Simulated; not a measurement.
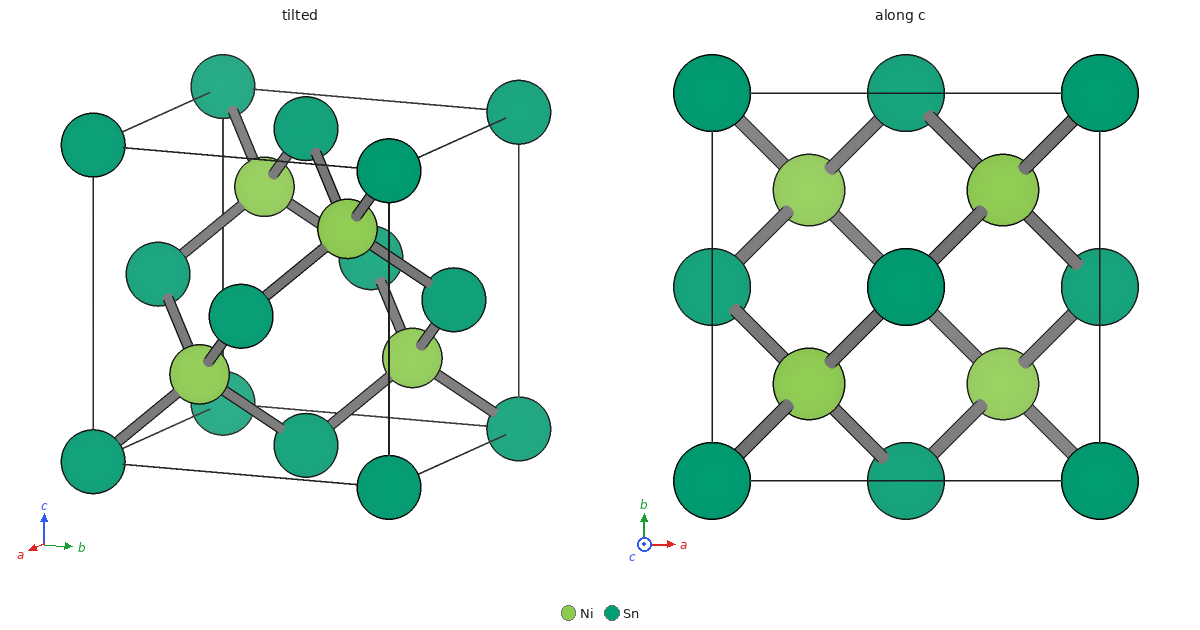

We look at a ball-and-stick model of the crystal slightly off an axis and along the c axis. Thin lines show the conventional unit cell, with boundary atoms drawn in all their periodic places. Cell: a = 5.76 Å, b = 5.76 Å, c = 5.76 Å, α = 90.00°, β = 90.00°, γ = 90.00°.

It goes back to a structure type filled with these elements by a generator (whether the compound takes this form wasn't checked). Earlier steps of the study, as a rule a relaxation of our own, may have changed the cell and positions, so they can lie some per cent off the listed ones. It went into a calculation with the program.

**What is this?**

The material is NiSn. It belongs to space group F-43m (No. 216) and has a face-centred cubic lattice. The structure is of the kind named zinc blende (sphalerite type). There are 8 atoms in the cell: 4 Ni, 4 Sn. Each Ni atom is coordinated by four Sn in a tetrahedral arrangement at about 2.5 Å. Sn is coordinated by four Ni in a tetrahedral arrangement at about 2.5 Å. The bonds build a three-dimensional framework.

Calculation details: DFT PBE, scalar-relativistic, plane waves, PAW; a cutoff energy of 420 eV, k-points about 0.12 Å⁻¹ apart, Gaussian smearing of 0.1 eV, no spin polarisation (a spin-restricted run, not always the ground state).

**What is the electronic character?**

A metal: bands cross the Fermi level.

**What does a Bader analysis give?**

Ni -0.39 e; Sn +0.39 e.

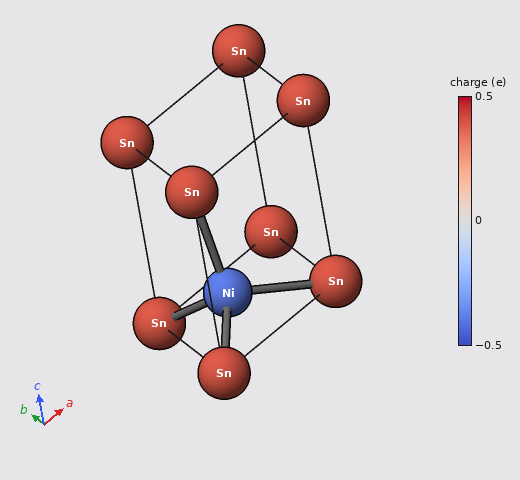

The atoms coloured by those charges. The run's cell of 2 atoms is drawn, so axes and origin can differ from the first picture.

**Is this an equilibrium geometry for the method given?**

Yes. All forces vanish to within 0.01 eV/Å. The pressure is 0.0 GPa, close to zero.

Timing: the PBE single point behind this (2 atoms in its input) took 74 s of wall time on one thread of AMD EPYC 7R13 (Zen 3), with a peak memory of 0.51 GiB. Command: `dft run input.yaml --threads 1 --pin off --max-ram 2560MiB --backend cpu --events-out ev --progress --plain --runs-dir out`. The host was shared, so the time is rough. The program was a development build.
